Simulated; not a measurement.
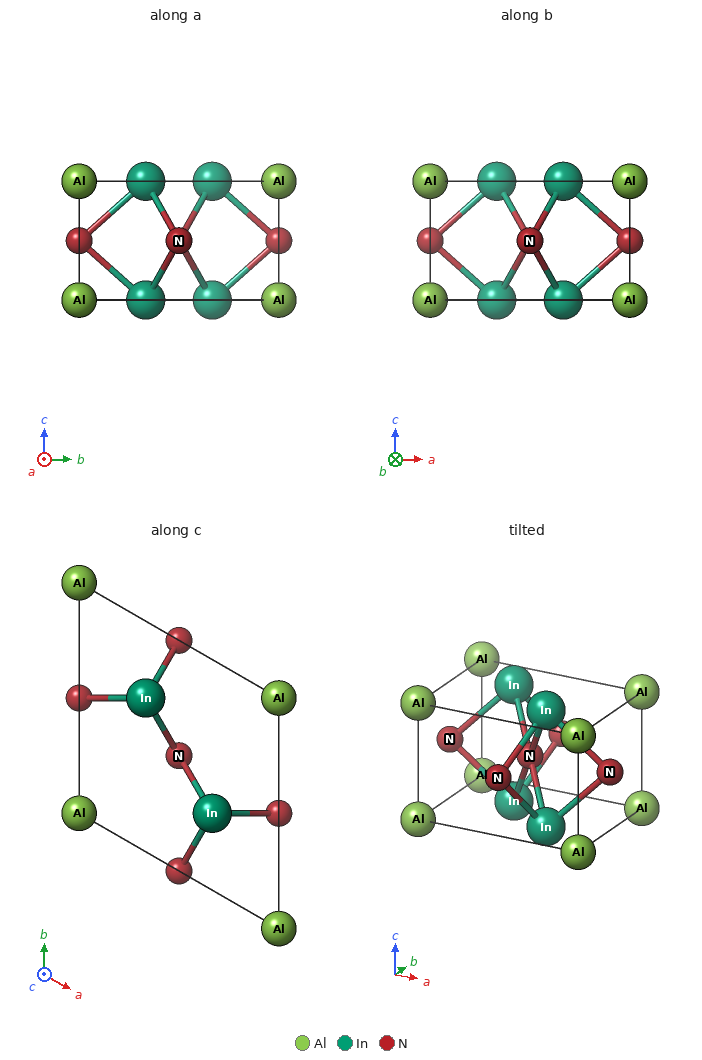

View along the a axis, along the b axis, along the c axis and slightly off an axis, drawn as a ball-and-stick model. Thin lines show the conventional unit cell, with boundary atoms drawn in all their periodic places.

Lattice parameters: a = 5.8868 Å, b = 5.8868 Å, c = 3.0307 Å, α = 90.000°, β = 90.000°, γ = 120.000°.

### Transcribe the picture into a CIF with its space group and independent sites.

```cif
data_structure
_symmetry_space_group_name_H-M 'P 6/m m m'
_symmetry_Int_Tables_number 191
_cell_length_a 5.8868
_cell_length_b 5.8868
_cell_length_c 3.0307
_cell_angle_alpha 90.000
_cell_angle_beta 90.000
_cell_angle_gamma 120.000
_cell_volume 90.96
loop_
_atom_site_label
_atom_site_type_symbol
_atom_site_symmetry_multiplicity
_atom_site_Wyckoff_symbol
_atom_site_fract_x
_atom_site_fract_y
_atom_site_fract_z
_atom_site_occupancy
Al1 Al 1 a 0.0000 0.0000 0.0000 1
In1 In 2 c 0.3333 0.6667 0.0000 1
N1 N 3 g 0.5000 0.0000 0.5000 1
```

Origin of the cell: a structure type filled with these elements by a generator (whether the compound takes this form wasn't checked). Earlier steps of the study, as a rule a relaxation of our own, may have changed the cell and positions, so they can lie some per cent off the listed ones. The program was used for an electronic-structure calculation on it.

Cost: the PBE single point behind this (6 atoms in its input) took 15 s of wall time on one thread of Intel Xeon at 2.5 GHz (Skylake/Cascade Lake), with a peak memory of 0.41 GiB. Command: `dft run input.yaml --threads 1 --pin off --max-ram 2560MiB --backend cpu --events-out ev --progress --plain --runs-dir out`. The host was shared, and the program was a development build.
